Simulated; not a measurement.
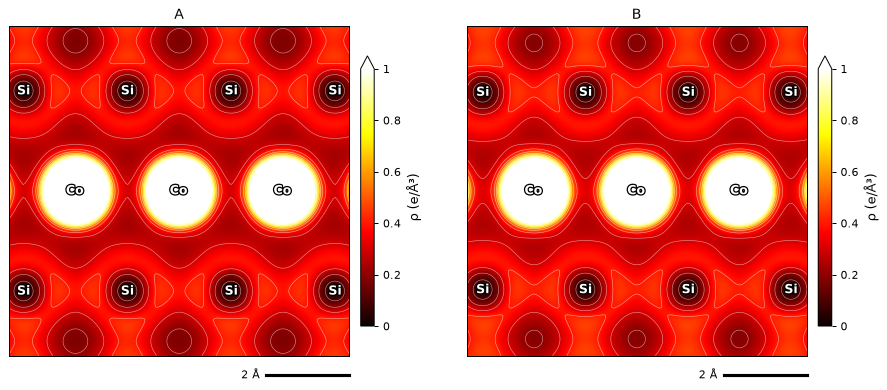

CoSi₂. The valence pseudo-density of two cells that differ in size, on the (110) plane of each (indices in the axes of the calculation cell), at one length scale and on one colour scale: A has 12.6 Å³ an atom and B 12.1.

Method: DFT PBEsol, scalar-relativistic, plane waves, PAW.

In a PAW calculation such maps are meaningful between the atoms, not at the nuclei.

Question: What does the compression do to the bonding and the properties?

Answer: From the larger cell to the smaller, one Si–Si contact goes from 2.50 to 2.48 Å; Co–Si goes from 2.72 to 2.68 Å, and the density at its midpoint from 0.27 to 0.28 e/Å³; Co–Co goes from 2.50 to 2.48 Å; the pressure goes from −6 to 0.0 GPa; the largest moment (Co) goes from 0.3 to 0.0 μB.

Timing: of two timed runs behind this (inputs of 3 atoms), the shorter took 14 s of wall time and the longer 19 s, on 4 threads of Arm Neoverse N1. Of these: PBEsol fixed-volume relaxation, 19 s. The hosts were shared, and the program was a development build.
